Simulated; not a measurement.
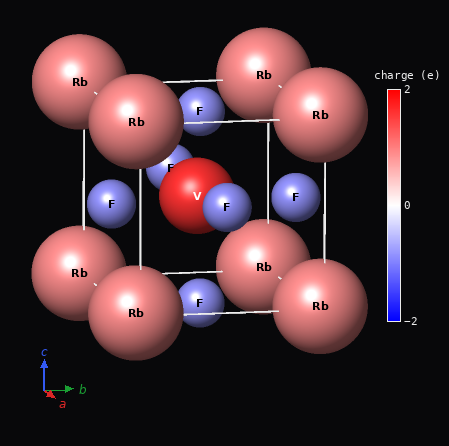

Structure drawing (spheres-only), viewed slightly off an axis. Thin lines show the simulation cell, with boundary atoms drawn in all their periodic places. The atoms of this RbVF₃ cell are coloured by their Bader charge.

Electronic-structure method: DFT, PAW plane waves, PBE+U. Parameters: 420 eV cutoff, k-points on a 4×5×4 grid, Fermi-Dirac smearing of 0.1 eV, U_eff = 5.04 eV on V d, collinear spins. The state is ferromagnetic. The pressure of the cell is 15 GPa.

> Give the charges by element.

Most positive: V; most negative: F. Charges: about Rb +0.9 e; V +1.6 e; F -0.8 e.

The picture shows a known structure type with the cell strained and the atoms shaken on purpose; the geometry isn't optimised. A calculation with the program used it as input.

At this level of theory the cell isn't at rest (compressed, at 15 GPa and force components up to 3.7 eV/Å), so its distances can differ from those at equilibrium, the more so the softer the solid, and its magnetic state may change on relaxation.

Run time: the run behind this (5 atoms in its input) took 41 s of wall time on one thread (processor not recorded). The program was a development build.
